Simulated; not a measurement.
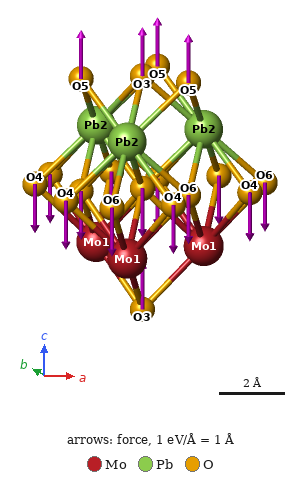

Starting geometry of solid MoPbO₄ (a generated structure, set up in P6/mmm) (coarse preliminary run) with the computed forces as purple arrows. The picture is a ball-and-stick view of the atoms within 4.2 Å of the atom that moves most (axes of the cell of the calculation), seen slightly off an axis.

Computed with an electronic-structure code, DFT PBE, scalar-relativistic, plane waves, PAW.

Input
```yaml
crystal:
  lattice:
    - [3.42733025, 0.0, 0.0]
    - [-1.71366512, 2.96815506, 0.0]
    - [0.0, 0.0, 7.32692252]
  atoms:
    - { symbol: Mo, position: [0.0, 0.0, 0.0], spin: 1.0 }
    - { symbol: Pb, position: [0.0, 0.0, 0.5] }
    - { symbol: O, position: [0.33333333, 0.66666667, 0.74076873] }
    - { symbol: O, position: [0.33333333, 0.66666667, 0.25923127] }
    - { symbol: O, position: [0.66666667, 0.33333333, 0.74076873] }
    - { symbol: O, position: [0.66666667, 0.33333333, 0.25923127] }
basis:
  ecutwfc: 420
kpoints:
  mp_grid: { grid: [6, 6, 4] }
hamiltonian:
  xc: pbe
scf:
  occupations: { method: gaussian, width: 0.1 }
  lower_state_search: "off"
output:
  forces: true
  stress: true
  eigenvalues: true
  populations: true
magnetization:
  spin_polarized: true
relax:
  adjacent_minimum: "off"
  f_tol: 0.04
  max_steps: 70
  cell: { stress_tol: 0.4 }
```

Command:
```bash
dft run input.yaml --threads 1 --pin off --max-ram 2560MiB --backend cpu --events-out ev --progress --plain --runs-dir out
```

Question: Is this structure relaxed? If not, where do the atoms go?

Answer: It isn't relaxed: the largest force vector, on O atoms, is 1.54 eV/Å. The atoms end up moving mostly along the starting forces (cosine between the two patterns 1.00). The largest moves relative to the cell, 0.42 Å, are those of O3, O4, O5 and O6. O4 goes along −c. Mo and Pb stay in place. The volume changes by −8.8 %, with a = b 3.427 → 3.606 Å (+5.2 %), c 7.327 → 6.035 Å (−17.6 %). Near-neighbour distances that change, for instance: Mo1–O3 2.743 → 2.374 Å, Pb2–O3 2.651 → 2.802 Å. Bond angles that change, for instance: Mo1–O5–Mo1 77.3° → 98.8°. The space group stays P6/mmm (No. 191). Over 7 accepted moves (9 points after the start) the energy falls by 948 meV per atom. Largest force component: 1.5 eV/Å at the start, 0.002 eV/Å at the end. Pressure: 6.79 GPa at the start and −0.03 GPa at the end. The SCF was repeated twice at an unchanged geometry on a basis and grid sized afresh for the cell, which shifted the energy by 2.3 meV per atom at most.

Time and hardware: the PBE cell relaxation behind this (6 atoms in its input) needed 86 s on one thread of AMD EPYC 7R43 (Zen 3), with a peak memory of 0.46 GiB. The host was shared, so the time is rough. The program was a development build.
